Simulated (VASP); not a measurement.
## CaF2: band-structure calculation

System: CaF2 (R-3m, 3 atoms in the cell).
Method: DFT, r2SCAN, plane waves, PAW (VASP 6.6.1).

The structure was built on a prototype by a generator. The geometry comes from this level: r2SCAN (a point of a series of strains). It belongs to a series of runs on one base structure; here: epitaxial_111 strain +1.0%.

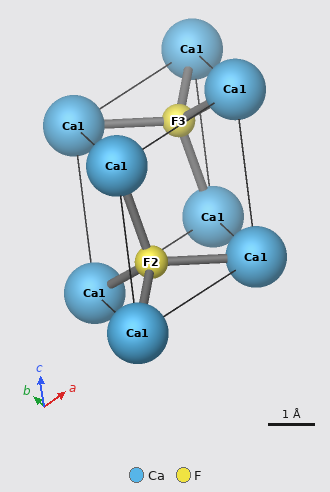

Figure 1. The structure (ball-and-stick view of the cell of the calculation, seen slightly off an axis; atoms are numbered from 1 in the order of the input). Near neighbours in the crystal (not all of them lie inside the picture): Ca has 8 F at 2.34 to 2.37 Å; F has 4 Ca at 2.34 to 2.37 Å.

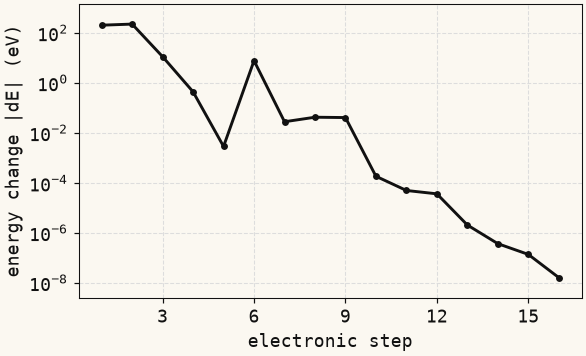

Figure 2. Convergence of the self-consistent field: energy change |dE| against the electronic step. It takes 16 electronic steps. The density is held fixed in the first few steps, and dE rises again when its update begins.

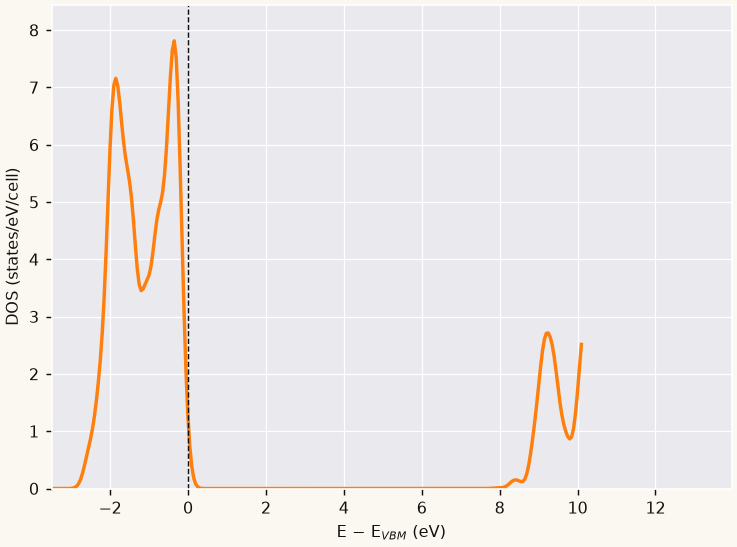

Figure 3. Density of states (the curve is built from the levels of the k mesh with Gaussians 0.3 eV wide, which also blur the band edges), with energies from the valence-band top. There is a gap of 7.96 eV on the k-point mesh. Small ripples come from the finite k-point mesh.

These pictures come from the run below.

**INCAR**
```
ENCUT = 520.000000
SIGMA = 0.010000
EDIFF = 1.00e-07
ALGO = Normal
METAGGA = R2SCAN
PREC = Accurate
IBRION = -1
ISIF = 2
ISMEAR = 0
NBANDS = 19
NELM = 120
NSW = 0
LASPH = .TRUE.
LCHARG = .FALSE.
LWAVE = .FALSE.
LREAL = .FALSE.
```

**KPOINTS**
```
KPOINTS created by Atomic Simulation Environment
0
Gamma
8 8 8
0 0 0
```

**KPOINTS_OPT**
```
special points
7
Reciprocal
0.0000000000 0.0000000000 0.0000000000 1
0.5000000000 0.0000000000 0.5000000000 1
0.6250000000 0.2500000000 0.6250000000 1
0.3750000000 0.3750000000 0.7500000000 1
0.5000000000 0.5000000000 0.5000000000 1
0.5000000000 0.2500000000 0.7500000000 1
0.0000000000 0.5000000000 0.5000000000 1
```

**POSCAR**
```
Ca F
 1.0000000000000000
    -0.0348777553000000    2.7119111482000000    2.7119111482000000
     2.7119111482000000   -0.0348777553000000    2.7119111482000000
     2.7119111482000000    2.7119111482000000   -0.0348777553000000
 Ca  F
   1   2
Cartesian
  0.0000000000000000  0.0000000000000000  0.0000000000000000
  1.3515929344211877  1.3515929344211874  1.3515929344211874
  4.0373516066788122  4.0373516066788122  4.0373516066788122
```

Run as:
```bash
mpirun -np 1 vasp_std
```

**OSZICAR**
```
N       E                     dE             d eps       ncg     rms          rms(c)
DAV:   1     0.206417571366E+03    0.20642E+03   -0.13703E+04  2470   0.131E+03
DAV:   2    -0.219670557123E+02   -0.22838E+03   -0.22175E+03  2913   0.358E+02
DAV:   3    -0.333144488211E+02   -0.11347E+02   -0.11287E+02  2861   0.840E+01
DAV:   4    -0.337595434522E+02   -0.44509E+00   -0.44337E+00  3995   0.129E+01
DAV:   5    -0.337624430086E+02   -0.28996E-02   -0.28994E-02  2774   0.119E+00    0.703E+00
DAV:   6    -0.259176454946E+02    0.78448E+01   -0.26549E+00  2929   0.148E+01    0.302E+00
DAV:   7    -0.259458726644E+02   -0.28227E-01   -0.99062E-01  2933   0.704E+00    0.203E+00
DAV:   8    -0.259886731754E+02   -0.42801E-01   -0.54888E-01  2572   0.598E+00    0.144E+00
DAV:   9    -0.259472037374E+02    0.41469E-01   -0.21223E-01  2704   0.346E+00    0.105E-01
DAV:  10    -0.259473893040E+02   -0.18557E-03   -0.54981E-03  2845   0.751E-01    0.132E-01
DAV:  11    -0.259473392575E+02    0.50046E-04   -0.23052E-03  2615   0.365E-01    0.447E-02
DAV:  12    -0.259473025058E+02    0.36752E-04   -0.17336E-04  2830   0.108E-01    0.794E-03
DAV:  13    -0.259473004300E+02    0.20758E-05   -0.94728E-06  2765   0.256E-02    0.472E-03
DAV:  14    -0.259473000577E+02    0.37228E-06   -0.70561E-07  3057   0.670E-03    0.174E-03
DAV:  15    -0.259472999194E+02    0.13832E-06   -0.54622E-07  2677   0.528E-03    0.776E-04
DAV:  16    -0.259472999030E+02    0.16338E-07   -0.81718E-09  1400   0.813E-04
   1 F= -.25947300E+02 E0= -.25947300E+02  d E =-.886649-100
       N       E                     dE             ncg
DAV:   1     0.201393564779E+04   -0.59888E+04      266
DAV:   2     0.441960134435E+03   -0.15720E+04      319
DAV:   3     0.368560191761E+03   -0.73400E+02      290
DAV:   4     0.365981666638E+03   -0.25785E+01      415
DAV:   5     0.365965888393E+03   -0.15778E-01      302
DAV:   6     0.365965333422E+03   -0.55497E-03      404
DAV:   7     0.365965330943E+03   -0.24794E-05      307
DAV:   8     0.365965330878E+03   -0.64399E-07      228
```

**Parts of OUTCAR**
```
k-points           NKPTS =     65   k-points in BZ     NKDIM =     65   number of bands    NBANDS=     19

   NELECT =      24.0000    total number of electrons

   dimension x,y,z NGX =    30 NGY =   30 NGZ =   30
   dimension x,y,z NGXF=    60 NGYF=   60 NGZF=   60

  energy-cutoff  :      520.00
  volume of cell :       40.66
      direct lattice vectors                 reciprocal lattice vectors
    -0.034877755  2.711911148  2.711911148    -0.180852614  0.183208854  0.183208854
     2.711911148 -0.034877755  2.711911148     0.183208854 -0.180852614  0.183208854
     2.711911148  2.711911148 -0.034877755     0.183208854  0.183208854 -0.180852614

 k-points in reciprocal lattice and weights: KPOINTS created by Atomic Simulation Env
   0.00000000  0.00000000  0.00000000       0.002
   0.12500000 -0.00000000 -0.00000000       0.012
   0.25000000 -0.00000000 -0.00000000       0.012
   0.37500000  0.00000000 -0.00000000       0.012
   0.50000000 -0.00000000 -0.00000000       0.006
   0.12500000  0.12500000 -0.00000000       0.012
   0.25000000  0.12500000 -0.00000000       0.023
   0.37500000  0.12500000 -0.00000000       0.023
   0.50000000  0.12500000 -0.00000000       0.023
  -0.37500000  0.12500000 -0.00000000       0.023
  -0.25000000  0.12500000  0.00000000       0.023
  -0.12500000  0.12500000  0.00000000       0.012
   0.25000000  0.25000000 -0.00000000       0.012
   0.37500000  0.25000000 -0.00000000       0.023
   0.50000000  0.25000000 -0.00000000       0.023
  -0.37500000  0.25000000 -0.00000000       0.023
  -0.25000000  0.25000000  0.00000000       0.012
   0.37500000  0.37500000  0.00000000       0.012
   0.50000000  0.37500000  0.00000000       0.023
  -0.37500000  0.37500000  0.00000000       0.012
   0.50000000  0.50000000 -0.00000000       0.006
   0.12500000  0.12500000  0.12500000       0.004
   0.25000000  0.12500000  0.12500000       0.012
   0.37500000  0.12500000  0.12500000       0.012
   0.50000000  0.12500000  0.12500000       0.012
  -0.37500000  0.12500000  0.12500000       0.012
  -0.25000000  0.12500000  0.12500000       0.012
  -0.12500000  0.12500000  0.12500000       0.012
   0.25000000  0.25000000  0.12500000       0.012
   0.37500000  0.25000000  0.12500000       0.023
   0.50000000  0.25000000  0.12500000       0.023
  -0.37500000  0.25000000  0.12500000       0.023
  -0.25000000  0.25000000  0.12500000       0.023
  -0.12500000  0.25000000  0.12500000       0.023
   0.37500000  0.37500000  0.12500000       0.012
   0.50000000  0.37500000  0.12500000       0.023
  -0.37500000  0.37500000  0.12500000       0.023
  -0.25000000  0.37500000  0.12500000       0.023
  -0.12500000  0.37500000  0.12500000       0.023
   0.50000000  0.50000000  0.12500000       0.012
  -0.37500000  0.50000000  0.12500000       0.023
  -0.25000000  0.50000000  0.12500000       0.023
  -0.12500000  0.50000000  0.12500000       0.012
  -0.37500000 -0.37500000  0.12500000       0.012
  -0.25000000 -0.37500000  0.12500000       0.023
  -0.25000000 -0.25000000  0.12500000       0.012
   0.25000000  0.25000000  0.25000000       0.004
   0.37500000  0.25000000  0.25000000       0.012
   0.50000000  0.25000000  0.25000000       0.012
  -0.37500000  0.25000000  0.25000000       0.012
  -0.25000000  0.25000000  0.25000000       0.012
   0.37500000  0.37500000  0.25000000       0.012
   0.50000000  0.37500000  0.25000000       0.023
  -0.37500000  0.37500000  0.25000000       0.023
  -0.25000000  0.37500000  0.25000000       0.023
   0.50000000  0.50000000  0.25000000       0.012
  -0.37500000  0.50000000  0.25000000       0.023
  -0.25000000  0.50000000  0.25000000       0.012
  -0.37500000 -0.37500000  0.25000000       0.012
   0.37500000  0.37500000  0.37500000       0.004
   0.50000000  0.37500000  0.37500000       0.012
  -0.37500000  0.37500000  0.37500000       0.012
   0.50000000  0.50000000  0.37500000       0.012
  -0.37500000  0.50000000  0.37500000       0.012
   0.50000000  0.50000000  0.50000000       0.002

 E-fermi :  -1.3820

 k-point     1 :       0.0000    0.0000    0.0000
  band No.  band energies     occupation
      1     -38.7717      2.00000
      2     -22.5990      2.00000
      3     -21.8490      2.00000
      4     -18.8355      2.00000
      5     -18.8355      2.00000
      6     -18.8305      2.00000
      7      -3.6456      2.00000
      8      -3.6456      2.00000
      9      -3.6118      2.00000
     10      -1.8029      2.00000
     11      -1.7812      2.00000
     12      -1.7812      2.00000
     13       6.4274      0.00000
     14       8.4803      0.00000
     15       8.4803      0.00000
     16      10.6099      0.00000
     17      10.6099      0.00000
     18      10.7015      0.00000
     19      16.1661      0.00000

 k-point     2 :       0.1250   -0.0000   -0.0000
  band No.  band energies     occupation
      1     -38.7669      2.00000
      2     -22.6257      2.00000
      3     -21.8876      2.00000
      4     -18.8412      2.00000
      5     -18.8380      2.00000
      6     -18.7794      2.00000
      7      -3.5742      2.00000
      8      -3.5495      2.00000
      9      -3.5147      2.00000
     10      -1.9575      2.00000
     11      -1.8673      2.00000
     12      -1.8531      2.00000
     13       6.8204      0.00000
     14       8.4993      0.00000
     15       8.5182      0.00000
     16      10.4624      0.00000
     17      10.5650      0.00000
     18      10.6551      0.00000
     19      15.4919      0.00000

 k-point     3 :       0.2500   -0.0000   -0.0000
  band No.  band energies     occupation
      1     -38.7551      2.00000
      2     -22.6665      2.00000
      3     -22.0069      2.00000
      4     -18.8549      2.00000
      5     -18.8538      2.00000
      6     -18.6389      2.00000
      7      -3.3848      2.00000
      8      -3.3699      2.00000
      9      -3.2192      2.00000
     10      -2.3257      2.00000
     11      -2.0395      2.00000
     12      -2.0392      2.00000
     13       7.7194      0.00000
     14       8.5461      0.00000
     15       8.6076      0.00000
     16      10.2045      0.00000
     17      10.4581      0.00000
     18      10.5586      0.00000
     19      14.2513      0.00000

 k-point     4 :       0.3750    0.0000   -0.0000
  band No.  band energies     occupation
      1     -38.7432      2.00000
      2     -22.6672      2.00000
      3     -22.1696      2.00000
      4     -18.8694      2.00000
      5     -18.8685      2.00000
      6     -18.4913      2.00000
      7      -3.1570      2.00000
      8      -3.1485      2.00000
      9      -2.9308      2.00000
     10      -2.6422      2.00000
     11      -2.2663      2.00000
     12      -2.2392      2.00000
     13       8.5930      0.00000
     14       8.5936      0.00000
     15       8.6936      0.00000
     16      10.0071      0.00000
     17      10.3528      0.00000
     18      10.4657      0.00000
     19      13.3988      0.00000

 k-point     5 :       0.5000   -0.0000   -0.0000
  band No.  band energies     occupation
      1     -38.7383      2.00000
      2     -22.6470      2.00000
      3     -22.2576      2.00000
      4     -18.8759      2.00000
      5     -18.8741      2.00000
      6     -18.4284      2.00000
      7      -3.0455      2.00000
      8      -3.0151      2.00000
      9      -2.7999      2.00000
     10      -2.7770      2.00000
     11      -2.3939      2.00000
     12      -2.3430      2.00000
     13       8.6122      0.00000
     14       8.7277      0.00000
     15       9.1280      0.00000
     16       9.6927      0.00000
     17      10.3098      0.00000
     18      10.4278      0.00000
     19      13.2258      0.00000

 [... the levels of 59 k-points are left out ...]

 k-point    65 :       0.5000    0.5000    0.5000
  band No.  band energies     occupation
      1     -38.7351      2.00000
      2     -22.6447      2.00000
      3     -22.2738      2.00000
      4     -18.8813      2.00000
      5     -18.8813      2.00000
      6     -18.4232      2.00000
      7      -3.0448      2.00000
      8      -3.0448      2.00000
      9      -2.8019      2.00000
     10      -2.7650      2.00000
     11      -2.3598      2.00000
     12      -2.3598      2.00000
     13       8.6835      0.00000
     14       8.6835      0.00000
     15       9.1874      0.00000
     16       9.7413      0.00000
     17      10.3468      0.00000
     18      10.3468      0.00000
     19      13.5063      0.00000

  Total       -0.0842418     -0.0842418     -0.0842418      0.1262095      0.1262095      0.1262095
  in kB       -3.3195877     -3.3195877     -3.3195877      4.9733435      4.9733435      4.9733435
  external PRESSURE =      -3.3195877 kB  Pullay stress =       0.0000000 kB

 POSITION                                       TOTAL-FORCE (eV/Angst)
 -----------------------------------------------------------------------------------
      0.00000      0.00000      0.00000         0.000000     -0.000000     -0.000000
      1.35159      1.35159      1.35159         0.007909      0.007909      0.007909
      4.03735      4.03735      4.03735        -0.007909     -0.007909     -0.007909
 -----------------------------------------------------------------------------------
    total drift:                                0.000000      0.000000     -0.000000

  FREE ENERGIE OF THE ION-ELECTRON SYSTEM (eV)
  ---------------------------------------------------
  free  energy   TOTEN  =       -25.9472999030 eV

  energy  without entropy=      -25.9472999030  energy(sigma->0) =      -25.94729990
```

**Summary**

| quantity | value |
| --- | --- |
| outcome | converged |
| space group (tolerance 0.01 Å) | R-3m (166) |
| electrons treated | 24 |
| free energy | −25.9473 eV |
| Fermi energy | −1.382 eV |
| band gap | 7.96 eV |
| pressure | −0.33 GPa |
| largest force (length of the vector) | 0.014 eV/Å |
| hardware | 1 CPU thread, shared host |
| wall time | 3.5 min |
| peak memory | 0.21 GiB |

Hardware: one MPI rank of Intel Xeon Platinum 8488C. The machine was shared with other jobs.
